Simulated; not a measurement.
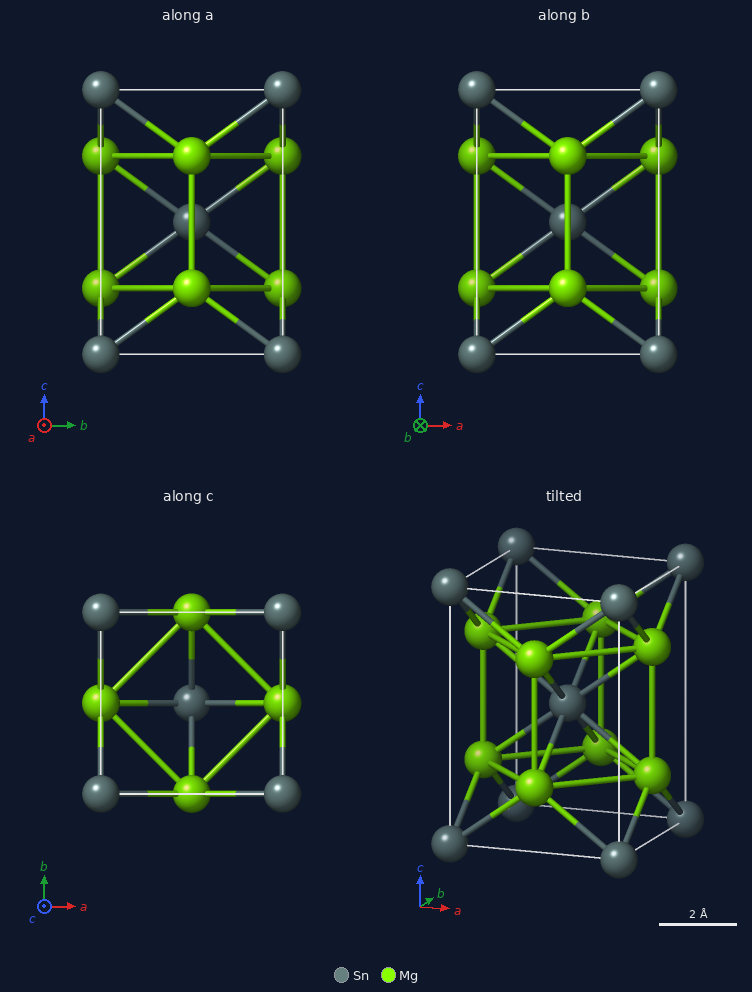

Shown here is a ball-and-stick view of the crystal, taken along the a axis, along the b axis, along the c axis and slightly off an axis. The wireframe shows the conventional unit cell.

Lattice parameters: a = 4.780 Å, b = 4.780 Å, c = 6.963 Å, α = 90.00°, β = 90.00°, γ = 90.00°. Put a along x and b in the xy plane.

> Write the structure as a POSCAR file.

```
Sn Mg
1.0
     4.780    0.000    0.000
     0.000    4.780    0.000
     0.000    0.000    6.963
Sn Mg
2 4
Direct
  0.0000 0.0000 0.0000
  0.5000 0.5000 0.5000
  0.0000 0.5000 0.2500
  0.5000 0.0000 0.2500
  0.5000 0.0000 0.7500
  0.0000 0.5000 0.7500
```

The structure was taken from a structure type filled with these elements by a generator (whether the compound takes this form wasn't checked). The cell was then strained or its atoms displaced on purpose. It was the input of a calculation with the program.

The PBE single point behind this (3 atoms in its input) took 1.7 s of wall time on 2 threads of AMD EPYC 7R13 (Zen 3), with a peak memory of 0.5 GiB. The host was shared, so the time is rough. The program was a development build.
